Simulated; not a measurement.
**Single-point calculation of SnO$_{2}$**

System: SnO$_{2}$ (F-43m, 6 atoms in the cell).
Method: DFT PBE, scalar-relativistic, plane waves, PAW, no spin polarisation.

The structure was made by a generator, so it may or may not be a known phase. Figures and captions count atoms from 1; the log counts them from 0 in places.

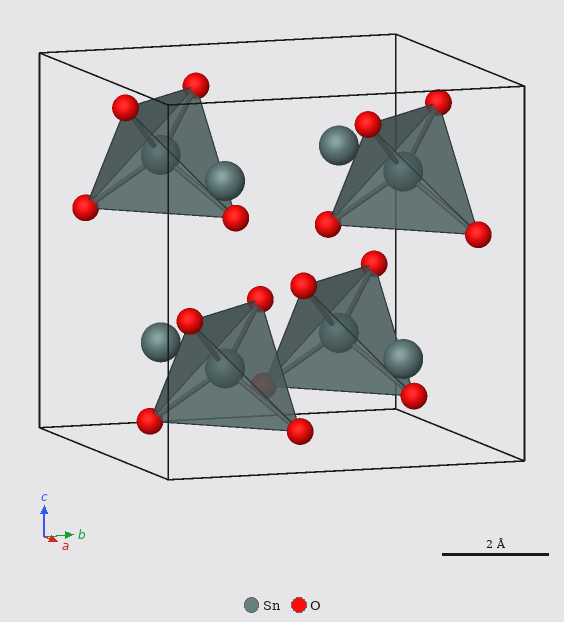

*The structure (polyhedral view of the cell 4 times as large as that of the calculation, set on its symmetry axes, seen slightly off an axis; polyhedra are completed across the faces of the cell). An atom can appear more than once, as a periodic image.*

Key numbers:

| quantity | value |
| --- | --- |
| outcome | converged |
| space group (tolerance 0.01 Å) | F-43m (216) |
| electrons treated | 52 |
| free energy | −14304.8816 eV |
| Fermi energy | 7.986 eV |
| gap on the k-point mesh | none (metallic) |
| pressure | 25.36 GPa |
| largest force (length of the vector) | 4.237 eV/Å |
| hardware | 1 thread of Arm Neoverse V2, 24 GiB of memory available, shared host |
| wall time | 2 s |
| peak memory | 0.29 GiB |

Remarks:

The cell is under a pressure of 25 GPa at this level, so it is not at its volume of zero pressure.

The input:
```yaml
crystal:
  lattice:
    - [0.0, 3.57440823, 3.57440823]
    - [3.57440823, 0.0, 3.57440823]
    - [3.57440823, 3.57440823, 0.0]
  atoms:
    - { symbol: Sn, position: [0.75, 0.75, 0.75] }
    - { symbol: Sn, position: [0.25, 0.25, 0.25] }
    - { symbol: O, position: [0.40480079, 0.40480079, 0.40480079] }
    - { symbol: O, position: [0.40480079, 0.40480079, 0.78559764] }
    - { symbol: O, position: [0.40480079, 0.78559764, 0.40480079] }
    - { symbol: O, position: [0.78559764, 0.40480079, 0.40480079] }
basis:
  ecutwfc: 420
kpoints:
  mp_grid: { grid: [4, 4, 4] }
hamiltonian:
  xc: pbe
scf:
  occupations: { method: gaussian, width: 0.1 }
  lower_state_search: "off"
output:
  forces: true
  stress: true
  eigenvalues: true
```

Command:
```bash
dft run input.yaml --threads 1 --pin off --max-ram 2560MiB --backend cpu --events-out ev --progress --plain --runs-dir out
```

The program's output:
```
Engine: dft, aarch64-unknown-linux-gnu
Pseudopotentials: kind: paw
Pseudopotential: Sn, paw, valence charge 14, recommended cutoff 420 eV (normal), Sn.paw
Pseudopotential: O, paw, valence charge 6, recommended cutoff 420 eV (normal), O.paw
Functional definition: PBE
  parameter kappa = 0.804
  parameter beta = 0.06672455060314922
  exchange = pbe_x(kappa = kappa, mu = beta*pi^2/3)
  correlation = pbe_c(beta = beta)
Crystal: 6 atoms, lattice volume = 91.336 Å³
Basis set: ecut = 420 eV, 1807 PW (Γ), exchange–correlation on 72×72×72 points (8 copies of the dense FFT grid, shifted against one another)
Bands: 32, of which v1, the nominal top of the filled ones, is band 26 counted from 1 (25 counted from 0)
Symmetry: 24 space group operations
Space group: F-43m (ITA 216), of the structure as read, at distance tolerance 4.5e-5 Å
k-points: 8 of 64 (time reversal used)
Non-local potential: Sn, projectors of the file, l = 0: 2, l = 1: 2, l = 2: 2, l = 3: 2
Non-local potential: O, projectors of the file, l = 0: 2, l = 1: 2, l = 2: 1
PAW form: soft (Blöchl's): semilocal exchange-correlation on the pseudo side does not see the compensation charge
PAW one-centre angular grid: Sn, 590 points (default); XC on 64 Gauss nodes
PAW one-centre angular grid: O, 110 points (default); XC on 64 Gauss nodes
Initial density: superposition of atomic densities (neutral atoms: chi_scale 0, normalization atom), corrected by the library's trained network
Initial wavefunctions: pseudopotential atomic-orbital guess
Functional: x = pbe(κ = 0.804, μ = 0.2195149727645171), c = pbe(β = 0.06672455060314922)
SCF iter   1: F=—  HF=-14304.887838 eV  |F-HF|=—  |Δ(HF+E_count)|=         —  Δρ=4.06e-3  dr2=3.61e-2  ethr=1.77e-3  ⟨swp⟩=6.1  Hψ=1155  notcnv=0
preconditioner: auto → LDOS  [metal: Δε(μ)=0.031 eV  Ē_g=15.760 eV  σ=0.100 eV  W_gap=0.17  n_scr=14 (ndim 8)  ℏωp=28.0 eV  f_vac=0.109  D(μ)=11.22/eV (n_scr^D=168)  β→1.0]
SCF iter   2: F=—  HF=-14304.881542 eV  |F-HF|=—  |Δ(HF+E_count)|=   6.30e-3  Δρ=1.37e-3  dr2=1.04e-3  ethr=6.95e-5  ⟨swp⟩=2.0  Hψ=557  notcnv=0  defer=7
SCF iter   3: F=—  HF=-14304.881798 eV  |F-HF|=—  |Δ(HF+E_count)|=   2.57e-4  Δρ=8.50e-4  dr2=5.59e-4  ethr=2.01e-6  ⟨swp⟩=2.0  Hψ=440  notcnv=0  defer=7
SCF iter   4: F=—  HF=-14304.881502 eV  |F-HF|=—  |Δ(HF+E_count)|=   2.96e-4  Δρ=1.21e-4  dr2=1.17e-5  ethr=1.08e-6  ⟨swp⟩=2.0  Hψ=431  notcnv=0  defer=7
SCF iter   5: F=—  HF=-14304.881551 eV  |F-HF|=—  |Δ(HF+E_count)|=   4.87e-5  Δρ=3.85e-5  dr2=1.29e-6  ethr=2.26e-8  ⟨swp⟩=2.1  Hψ=363  notcnv=0  defer=7
SCF iter   6: F=—  HF=-14304.881551 eV  |F-HF|=—  |Δ(HF+E_count)|=   3.40e-8  Δρ=2.04e-5  dr2=3.20e-7  ethr=2.47e-9  ⟨swp⟩=2.2  Hψ=359  notcnv=0  defer=7
SCF iter   7: F=-14304.881551 eV  HF=-14304.881551 eV  |F-HF|=2.18e-8  |Δ(HF+E_count)|=   5.88e-8  Δρ=7.30e-6  dr2=4.51e-8  ethr=1.92e-10  ⟨swp⟩=10.0  Hψ=1131  notcnv=0
SCF 1 converged in 7 iterations: F = -14304.881551 eV  dr2 = 4.51e-8
  greatest PAW one-centre occupation: 0.994 electrons in one spin orbital (limit 2), on the Sn atom at site 1 (counted from 0), in its partial waves of l = 2
SCF converged after 7 iterations
Free energy (F): -14304.881551 eV
Harris-Foulkes:  -14304.881551 eV  (|F-HF|=2.18e-8)
Internal energy: -14304.825404 eV  (E = F + TS)
E sigma→0 (E₀):  -14304.853477 eV
Entropy (-TS):   -0.056147 eV (-9.358 meV/atom)
Fermi energy:    7.985571 eV
--- Per-component energies (eV) ---
  E_band       = -242.119589
  E_kinetic    = 1075.457469
  E_local      = -3661.777105  (includes V_loc(G=0)·N_el)
  E_nonlocal   = 131.632587
  E_hartree    = 1816.342312
  E_xc         = -1059.547340
  E_vxc        = -567.698976  (∫ρ·V_xc dr)
  E_paw        = -8903.897669  (= ΣΔE_a)
  E_vpaw       = -852.426488  (= ΣTr[D̂ρ^β])
  E_aug_tail   = 0.009151  (compensation charges beyond the density's cutoff)
  E_ewald      = -3703.044808
  E_smearing   = -0.056147  (= −TS)
  E_closure    = -0.000000  (closes the sum)
  Σ components = -14304.881551   (vs F -14304.881551, Δ=0.00e0)
--- Forces (eV/Å), atoms counted from 1 ---
  atom   1  Sn     0.00000000    -0.00000000    -0.00000000
  atom   2  Sn     0.00000000    -0.00000000    -0.00000000
  atom   3  O     -2.44625385    -2.44625385    -2.44625385
  atom   4  O      2.44625385     2.44625385    -2.44625385
  atom   5  O      2.44625385    -2.44625385     2.44625385
  atom   6  O     -2.44625385     2.44625385     2.44625385
  max |Σ_I F_I| component: 4.44e-16 eV/Å
--- Stress (GPa, compression-positive) ---
       25.357089      -0.000000       0.000000
       -0.000000      25.357089      -0.000000
        0.000000      -0.000000      25.357089
  P = ⅓ Tr σ = 25.3571 GPa (253.571 kbar)
--- Band table (eV; the first three rows and the last of 8) ---
  k-point 0: bands = ["-13.9235", "-13.9235", "-13.9235", "-13.9198", "-13.9198", "-13.3573", "-13.3573", "-13.3573", "-12.7595", "-12.6556", "-12.6556", "-8.4503", "-8.4503", "-8.4503", "-1.8139", "2.0615", "2.1801", "2.1801", "2.1801", "4.4284", "4.4284", "7.7305", "7.7305", "7.7305", "8.0815", "8.0815", "8.0815", "10.4687", "10.4687", "10.4687", "10.6472", "14.8081"]
  k-point 1: bands = ["-13.9392", "-13.9235", "-13.9235", "-13.9160", "-13.9160", "-13.5690", "-13.3536", "-13.3536", "-12.6576", "-12.6576", "-12.2620", "-9.0240", "-8.4768", "-8.4768", "-1.0774", "1.1553", "2.4537", "2.4537", "3.3665", "4.3688", "4.3688", "6.6094", "7.1063", "7.1063", "7.7389", "8.0596", "8.0596", "9.6411", "10.8461", "10.8461", "12.0700", "14.1061"]
  k-point 2: bands = ["-13.9593", "-13.9228", "-13.9228", "-13.9129", "-13.9129", "-13.6774", "-13.3500", "-13.3500", "-12.6596", "-12.6596", "-11.7415", "-9.6775", "-8.5031", "-8.5031", "-0.4707", "1.3621", "2.7379", "2.7379", "3.3782", "4.4604", "4.4604", "5.5858", "6.3070", "6.3070", "7.7473", "8.1179", "8.1179", "9.5756", "11.1860", "11.1860", "12.3779", "13.8122"]
  k-point 7: bands = ["-13.9917", "-13.9243", "-13.9194", "-13.9139", "-13.9116", "-13.7129", "-13.3435", "-13.3418", "-12.6604", "-12.6570", "-11.2834", "-10.1314", "-8.5844", "-8.5827", "0.8235", "1.0185", "1.6365", "3.3213", "3.6675", "4.4727", "4.6704", "4.7852", "6.4718", "6.8947", "6.9886", "7.2428", "8.0574", "10.2431", "10.6653", "11.1501", "12.9636", "14.4581"]
```

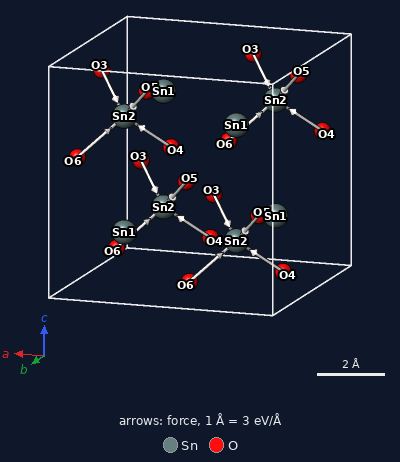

*Forces on the atoms as white arrows (ball-and-stick view of the cell 4 times as large as that of the calculation, set on its symmetry axes, seen at an oblique angle; atoms are numbered from 1 in the order of the input).*

The largest act on all 4 O atoms (4.24 eV/Å). The geometry is not a stationary point of this energy.

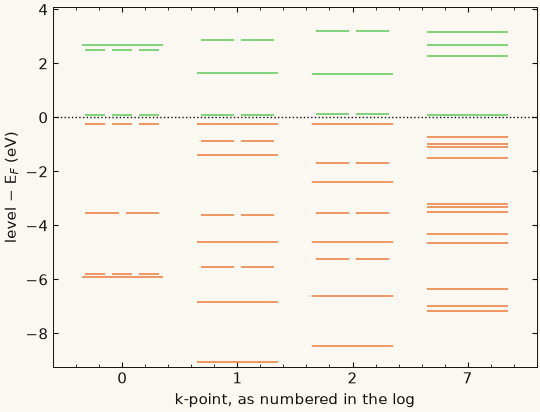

*Kohn–Sham levels near the Fermi level (dotted) at the few k-points that the log prints; levels within 0.02 eV of each other stand side by side.*

The system is metallic on the full mesh.
